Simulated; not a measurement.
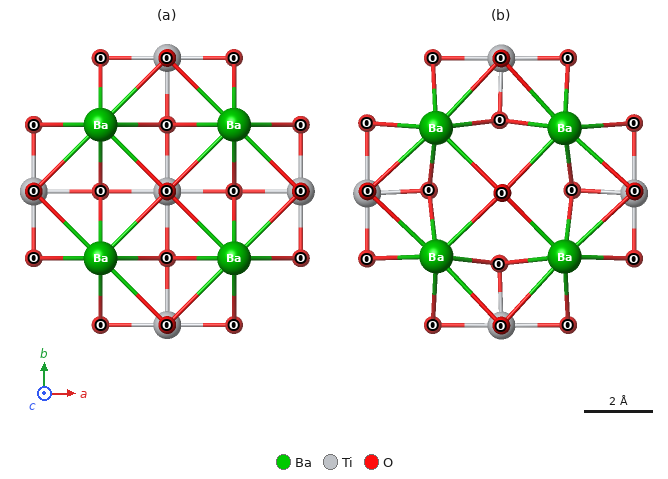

Left: perfect BaTiO3. Right: the same region with one point defect, after relaxing the atoms in a supercell of 40 sites. A ball-and-stick model of the atoms within 4.6 Å of one point, in a slice 4.2 Å thick across the line of sight, seen along the c axis.

All numbers below come from an electronic-structure code, DFT, PBEsol, PAW, plane waves. (plane-wave cutoff 420 eV; k-point mesh 1 × 1 × 1; mesh shifted by (0.25, 0.25, 0.25); collinear spin) Fermi-Dirac smearing of 0.01 eV. A uniform background neutralises the charged cell. The axes drawn are those of the host's conventional cell.

What kind of defect was made?

Answer. A titanium atom is taken out (a vacancy).

The charge state of the cell is −3.

How does the lattice respond?

Answer. Around the empty Ti site the host had 6 O at 1.99 Å; after relaxation the nearest atoms are 6 O at 2.12 to 2.15 Å. Of the host's atoms, a barium atom moves furthest from its site, by 0.18 Å. The cell's net moment is 1.00 μB.

Limits of the set-up: the periodic images lie only 7.9 Å apart, so the values are limited by the cell's size; the cell is charged, on a uniform background, and energies carry no finite-size correction.

The run behind this (39 atoms in its input, 2 SCF iterations) needed 99 s on 7 threads of Arm Neoverse V2. Command: `dft run in.yaml --threads 7 --pin off --max-ram 13300MiB --runs-dir r --events-out ev --progress --plain`. The machine was shared, so the time is rough. The program was a development build.
